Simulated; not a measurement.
## SiC: geometry relaxation

SiC (Cmmm, 2 atoms in the cell), computed with DFT PBE, scalar-relativistic, plane waves, PAW, no spin polarisation.

The structure was made by a generator, so it may or may not be a known phase. Figures and captions count atoms from 1; the log counts them from 0 in places.

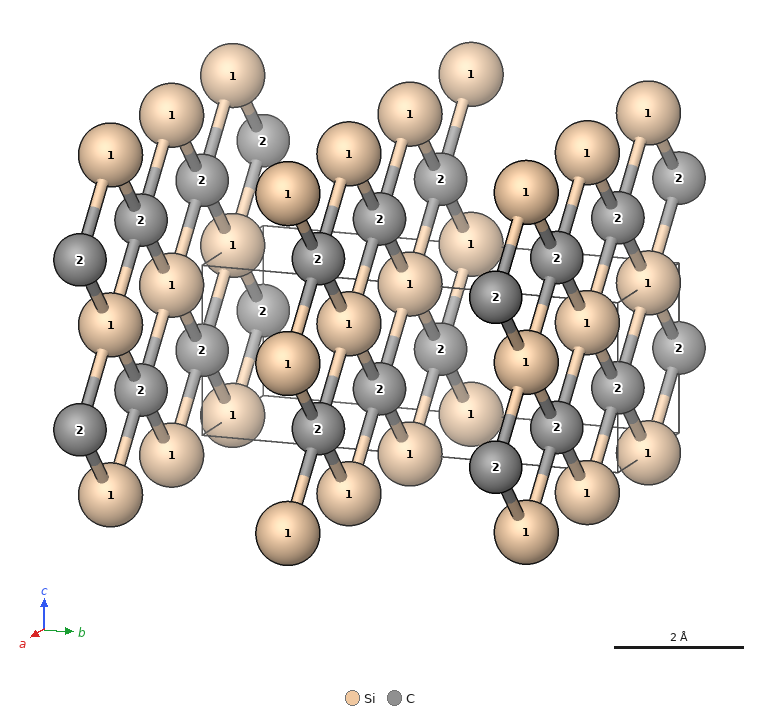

Fig. 1: The structure as given in the input (ball-and-stick view of the cell 2 times as large as that of the calculation, set on its symmetry axes, repeated 3 × 1 × 2, seen slightly off an axis; atoms are numbered from 1 in the order of the input). An atom can appear more than once, as a periodic image. Near neighbours in the periodic cell (some may lie outside the picture): Si has 4 C at 1.92 Å; C has 4 Si at 1.92 Å.

Input file:
```yaml
crystal:
  lattice:
    - [1.361268076, -3.4473348169, 0.0]
    - [1.361268076, 3.4473348169, 0.0]
    - [0.0, 0.0, 2.7220118785]
  atoms:
    - { symbol: Si, position: [0.5, 0.5, 0.0] }
    - { symbol: C, position: [0.0, 0.0, 0.5] }
basis:
  ecutwfc: 420
kpoints:
  mp_grid: { grid: [22, 22, 20] }
hamiltonian:
  xc: pbe
scf:
  occupations: { method: gaussian, width: 0.1 }
output:
  forces: true
  stress: true
  eigenvalues: true
  write_density: true
  write_potential: true
  elf: true
  volumetric_format: npy
relax:
  adjacent_minimum: "off"
  f_tol: 0.01
  max_steps: 80
  cell: { stress_tol: 0.05 }
```

Hardware: 1 thread of AMD EPYC (Zen 3), 32 GiB of memory available, shared host.

Command:
```bash
dft run input.yaml --threads 1 --pin off --max-ram 2560MiB --backend cpu --events-out ev --progress --plain --runs-dir out
```

The program's output:
```
Engine: dft, x86_64-unknown-linux-gnu
Pseudopotentials: kind: paw
Pseudopotential: Si, paw, valence charge 4, recommended cutoff 420 eV (normal), Si.paw
Pseudopotential: C, paw, valence charge 4, recommended cutoff 420 eV (normal), C.paw
Functional definition: PBE
  parameter kappa = 0.804
  parameter beta = 0.06672455060314922
  exchange = pbe_x(kappa = kappa, mu = beta*pi^2/3)
  correlation = pbe_c(beta = beta)
Crystal: 2 atoms, lattice volume = 25.547 Å³
Basis set: ecut = 420 eV, 515 PW (Γ), exchange–correlation on 50×50×40 points (8 copies of the dense FFT grid, shifted against one another)
Bands: 8, of which v1, the nominal top of the filled ones, is band 4 counted from 1 (3 counted from 0)
Symmetry: 8 space group operations
Space group: Cmmm (ITA 65), of the structure as read, at distance tolerance 2.9e-5 Å
k-points: 1463 of 9680
Non-local potential: Si, projectors of the file, l = 0: 2, l = 1: 2, l = 2: 2
Non-local potential: C, projectors of the file, l = 0: 2, l = 1: 2, l = 2: 1
PAW form: soft (Blöchl's): semilocal exchange-correlation on the pseudo side does not see the compensation charge
PAW one-centre angular grid: Si, 110 points (default); XC on 64 Gauss nodes
PAW one-centre angular grid: C, 110 points (default); XC on 64 Gauss nodes
Initial density: superposition of atomic densities (neutral atoms: chi_scale 0, normalization atom), corrected by the library's trained network
Initial wavefunctions: pseudopotential atomic-orbital guess
Functional: x = pbe(κ = 0.804, μ = 0.2195149727645171), c = pbe(β = 0.06672455060314922)
SCF iter   1: F=—  HF=-884.555395 eV  |F-HF|=—  |Δ(HF+E_count)|=         —  Δρ=2.69e-3  dr2=1.28e-3  ethr=1.77e-3  ⟨swp⟩=5.2  Hψ=95488  notcnv=0
preconditioner: auto → none  [metal: Δε(μ)=0.002 eV  Ē_g=12.585 eV  σ=0.100 eV  W_gap=0.01  n_scr=2 (ndim 8)  ℏωp=20.8 eV  f_vac=0.000  D(μ)=0.69/eV (n_scr^D=2)  sad-step TF]
SCF iter   2: F=—  HF=-884.556375 eV  |F-HF|=—  |Δ(HF+E_count)|=   9.80e-4  Δρ=1.67e-3  dr2=6.21e-4  ethr=1.60e-5  ⟨swp⟩=1.9  Hψ=27195  notcnv=0
SCF iter   3: F=—  HF=-884.556801 eV  |F-HF|=—  |Δ(HF+E_count)|=   4.26e-4  Δρ=3.09e-4  dr2=1.97e-5  ethr=7.76e-6  ⟨swp⟩=2.8  Hψ=17934  notcnv=0
SCF iter   4: F=—  HF=-884.556812 eV  |F-HF|=—  |Δ(HF+E_count)|=   1.11e-5  Δρ=9.24e-5  dr2=1.38e-6  ethr=2.46e-7  ⟨swp⟩=2.0  Hψ=14900  notcnv=0
iter 5 did not close the SCF: its close was put off for the readings that it lacked (scf_convergence_deferred on its scf_iter line)
SCF iter   5: F=-884.556814 eV  HF=-884.556814 eV  |F-HF|=3.13e-8  |Δ(HF+E_count)|=   1.45e-6  Δρ=1.48e-5  dr2=5.62e-8  ethr=1.73e-8  ⟨swp⟩=2.8  Hψ=18017  notcnv=0
SCF iter   6: F=-884.556814 eV  HF=-884.556814 eV  |F-HF|=1.83e-9  |Δ(HF+E_count)|=   1.84e-8  Δρ=3.68e-6  dr2=3.87e-9  ethr=7.03e-10  ⟨swp⟩=6.0  Hψ=59100  notcnv=0
SCF 1 converged in 6 iterations: F = -884.556814 eV  dr2 = 3.87e-9
  greatest PAW one-centre occupation: 0.674 electrons in one spin orbital (limit 2), on the C atom at site 1 (counted from 0), in its partial waves of l = 0
relax step   1: F+E_penalty+E_count = -884.55681358 eV  Δ(F+E_penalty+E_count) = +0.000e0 eV  max|allowed force component| = 0.000e0 eV/Å  Δτ_max = 0.0000 Å  P = +0.009 GPa  Ω = 25.547 Å³  (6 SCF iters, dr2 threshold 1.00e-7 eV, accepted)
Initial density: handed on by an earlier stage of this run
Initial wavefunctions: pseudopotential atomic-orbital guess (no wavefunctions were taken with the density)
iter 1 solved again at ethr=5.50e-8 eV; its pass at ethr=3.10e-3 eV (dr2=4.40e-6 eV) is discarded
SCF iter   1: F=—  HF=-884.556806 eV  |F-HF|=—  |Δ(HF+E_count)|=         —  Δρ=3.98e-6  dr2=4.54e-9  ethr=5.50e-8  ⟨swp⟩=3.1  Hψ=131887  notcnv=0
preconditioner: auto → none  [metal: Δε(μ)=0.004 eV  Ē_g=12.576 eV  σ=0.100 eV  W_gap=0.03  n_scr=2 (ndim 8)  ℏωp=20.8 eV  f_vac=0.000  D(μ)=0.69/eV (n_scr^D=2)]
SCF iter   2: F=—  HF=-884.556814 eV  |F-HF|=—  |Δ(HF+E_count)|=   7.27e-6  Δρ=1.35e-6  dr2=3.26e-10  ethr=5.68e-11  ⟨swp⟩=2.1  Hψ=17840  notcnv=0
iter 3 did not close the SCF: its close was put off for the readings that it lacked (scf_convergence_deferred on its scf_iter line)
SCF iter   3: F=-884.556814 eV  HF=-884.556814 eV  |F-HF|=1.52e-11  |Δ(HF+E_count)|=  3.80e-11  Δρ=3.39e-7  dr2=1.29e-11  ethr=4.08e-12  ⟨swp⟩=2.3  Hψ=17752  notcnv=0
iter 4 did not close the SCF: its close was put off for the readings that it lacked (scf_convergence_deferred on its scf_iter line)
SCF iter   4: F=-884.556814 eV  HF=-884.556814 eV  |F-HF|=6.82e-13  |Δ(HF+E_count)|=  1.68e-11  Δρ=6.91e-8  dr2=4.77e-13  ethr=1.00e-12  ⟨swp⟩=1.0  Hψ=11722  notcnv=0
iter 5 did not close the SCF: its close was put off for the readings that it lacked (scf_convergence_deferred on its scf_iter line)
SCF iter   5: F=-884.556814 eV  HF=-884.556814 eV  |F-HF|=2.27e-13  |Δ(HF+E_count)|=  1.14e-12  Δρ=9.97e-9  dr2=1.20e-14  ethr=1.00e-12  ⟨swp⟩=1.0  Hψ=11704  notcnv=0
iter 6 did not close the SCF: its close was put off for the readings that it lacked (scf_convergence_deferred on its scf_iter line)
SCF iter   6: F=-884.556814 eV  HF=-884.556814 eV  |F-HF|=0.00e0  |Δ(HF+E_count)|=  2.27e-13  Δρ=8.54e-10  dr2=1.26e-16  ethr=1.00e-12  ⟨swp⟩=1.0  Hψ=11704  notcnv=0
SCF iter   7: F=-884.556814 eV  HF=-884.556814 eV  |F-HF|=1.14e-13  |Δ(HF+E_count)|=  4.55e-13  Δρ=3.35e-10  dr2=1.67e-17  ethr=1.00e-12  ⟨swp⟩=2.0  Hψ=35067  notcnv=0
SCF 2 converged in 7 iterations: F = -884.556814 eV  dr2 = 1.67e-17
relax step   2: F+E_penalty+E_count = -884.55681358 eV  Δ(F+E_penalty+E_count) = -1.031e-9 eV  max|allowed force component| = 4.930e-32 eV/Å  Δτ_max = 0.0000 Å  P = +0.009 GPa  Ω = 25.547 Å³  stress off target by 4.22e-2 GPa  SCF on the basis re-selected at this cell (its energy is not comparable with the rows above)  (7 SCF iters)
```

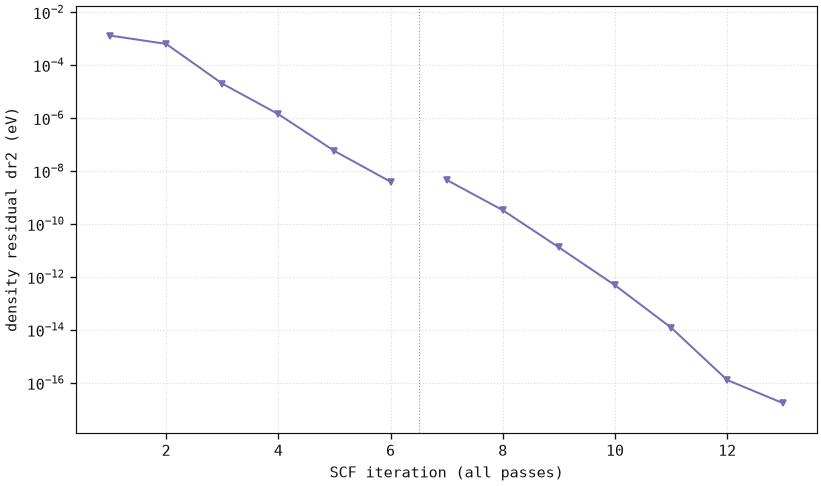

Fig. 2: Convergence of the self-consistent field: density residual dr2 against the SCF iteration. The dotted lines part the SCF passes of the relaxation: geometry steps, rejected trials and re-solves on a re-selected basis. The passes take 6 and 7 iterations.

```
basis re-selected at this cell: Δ(F+E_penalty+E_count) = -1.031e-9 eV, ΔP = +0.000 GPa vs the last step (what re-selecting the basis moved, of the pressure what is left beyond the Pulay correction that the steps carried, after the strain that the cell walked since its last selection, with what the two solves' SCF thresholds leave and, on support functions, any second-order correction that the steps lacked; it is no measure of the basis error at this ecutwfc). This SCF's stress stands 4.22e-2 GPa from its target on what of the cell is left free (relax.cell.stress_tol is 5.00e-2 GPa) and its largest allowed force component is 4.93e-32 eV/Å (relax.f_tol is 1.00e-2 eV/Å): within both
SCF converged after 7 iterations
Free energy (F): -884.556814 eV
Harris-Foulkes:  -884.556814 eV  (|F-HF|=1.14e-13)
Internal energy: -884.553365 eV  (E = F + TS)
E sigma→0 (E₀):  -884.555089 eV
Entropy (-TS):   -0.003448 eV (-1.724 meV/atom)
Fermi energy:    7.356660 eV
--- Per-component energies (eV) ---
  E_band       = 10.309274
  E_kinetic    = 132.223321
  E_local      = -163.665160  (includes V_loc(G=0)·N_el)
  E_nonlocal   = 51.614469
  E_hartree    = 52.900396
  E_xc         = -103.901148
  E_vxc        = -107.222059  (∫ρ·V_xc dr)
  E_paw        = -611.359152  (= ΣΔE_a)
  E_vpaw       = -8.442101  (= ΣTr[D̂ρ^β])
  E_aug_tail   = 0.000013  (compensation charges beyond the density's cutoff)
  E_ewald      = -242.366104
  E_smearing   = -0.003448  (= −TS)
  E_closure    = -0.000000  (closes the sum)
  Σ components = -884.556814   (vs F -884.556814, Δ=0.00e0)
--- Forces (eV/Å), atoms counted from 1 ---
  atom   1  Si     0.00000000     0.00000000     0.00000000
  atom   2  C     -0.00000000     0.00000000     0.00000000
  max |Σ_I F_I| component: 9.86e-32 eV/Å
--- Stress (GPa, compression-positive) ---
       -0.006226       0.000000       0.000000
        0.000000       0.042196       0.000000
        0.000000       0.000000      -0.007725
  P = ⅓ Tr σ = 0.0094 GPa (0.094 kbar)
--- Band table (eV; the first three rows and the last of 1463) ---
  k-point 0: bands = ["-8.1037", "4.2899", "6.0384", "6.2102", "8.8410", "13.6116", "14.8429", "15.9941"]
  k-point 1: bands = ["-8.0603", "4.3308", "5.6894", "6.2377", "8.9602", "13.8817", "14.9256", "15.9052"]
  k-point 2: bands = ["-7.9302", "4.4531", "4.8446", "6.3184", "9.2111", "14.4668", "15.2889", "15.6301"]
  k-point 1462: bands = ["-4.1843", "-2.2113", "4.9227", "6.1277", "7.5667", "15.2521", "15.3089", "16.4882"]
--- Relaxed structure (1 steps of the walk, 1 accepted, 1 SCFs on fresh bases) ---
  F+E_penalty+E_count = -884.55681358 eV   max|allowed force component| = 4.930e-32 eV/Å   (the final SCF, on the basis selected at the relaxed cell)
  cell:  # Å, volume = 25.5474 Å³
    - [1.361268076, -3.4473348169, 0.0]
    - [1.361268076, 3.4473348169, 0.0]
    - [0.0, 0.0, 2.7220118785]
  atoms:
    - { symbol: Si, position: [0.5, 0.5, 0.0] }
    - { symbol: C, position: [0.0, 0.0, 0.5] }
```

Trajectory as extended XYZ (Å, eV, eV/Å), 2 frames, from step=1 to step=2:
```
2
Lattice="1.3613 -3.4473 0.0000 1.3613 3.4473 0.0000 0.0000 0.0000 2.7220" Properties=species:S:1:pos:R:3:forces:R:3 step=1 energy=-884.55681 pressure_GPa=0.01
Si    1.3613    0.0000    0.0000    0.0000   0.0000   0.0000
C     0.0000    0.0000    1.3610    0.0000   0.0000   0.0000
2
Lattice="1.3613 -3.4473 0.0000 1.3613 3.4473 0.0000 0.0000 0.0000 2.7220" Properties=species:S:1:pos:R:3:forces:R:3 step=2 energy=-884.55681 pressure_GPa=0.01
Si    1.3613    0.0000    0.0000    0.0000   0.0000   0.0000
C     0.0000    0.0000    1.3610    0.0000   0.0000   0.0000
```

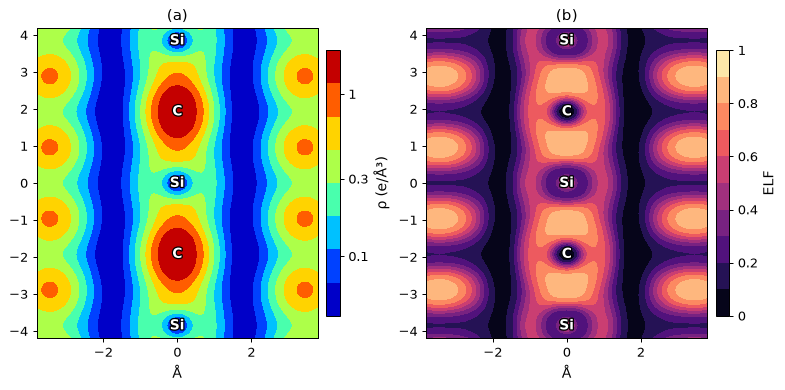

Fig. 3: (a) valence electron density; (b) electron localisation function on the (101) plane of the conventional cell. Si–C (1.92 Å): the density is about 0.79 e/Å³ at the midpoint; the ELF peaks at about 0.90 between the atoms (a shared electron pair). Away from the nuclei the density in this plane falls to 0.04 e/Å³ at its lowest. The plotted fields are those of the smooth pseudo-waves, so they aren't physical inside the PAW spheres.

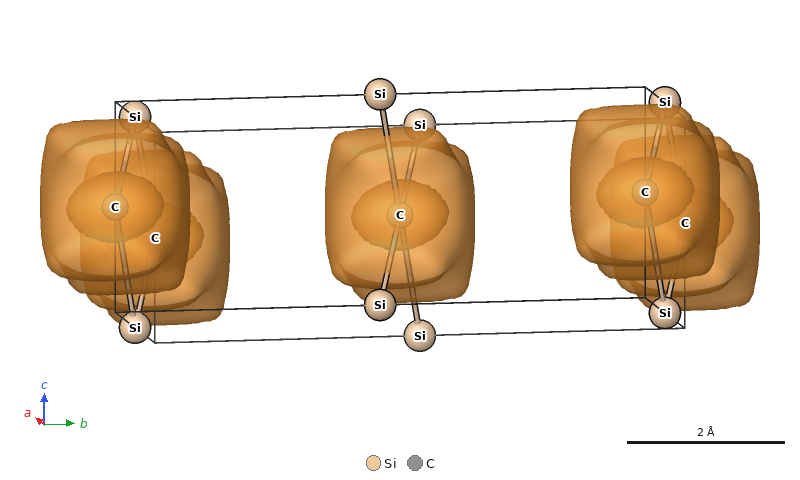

Fig. 4: Isosurface of the ELF at 0.65 (orange), seen at an oblique angle. Only the valence region is drawn (cores and ρ < 0.01 e/Å³ removed). Sticks mark near contacts. The outline is the cell set on symmetry axes. Values along some short contacts:

Summary:

```json
{"quantity": "outcome", "value": "converged"}
{"quantity": "space group (tolerance 0.01 Å)", "value": "Cmmm (65)"}
{"quantity": "electrons treated", "value": "8"}
{"quantity": "free energy", "value": "−884.5568 eV"}
{"quantity": "Fermi energy", "value": "7.357 eV"}
{"quantity": "gap on the k-point mesh", "value": "none (metallic)"}
{"quantity": "pressure", "value": "0.01 GPa"}
{"quantity": "final volume", "value": "25.55 Å³"}
{"quantity": "largest force (length of the vector) at the end", "value": "under 0.001 eV/Å"}
{"quantity": "final cell", "value": "a = 3.706 Å, b = 3.706 Å, c = 2.722 Å, α = 90.00°, β = 90.00°, γ = 136.90°"}
{"quantity": "wall time", "value": "40 s"}
{"quantity": "peak memory", "value": "0.73 GiB"}
```
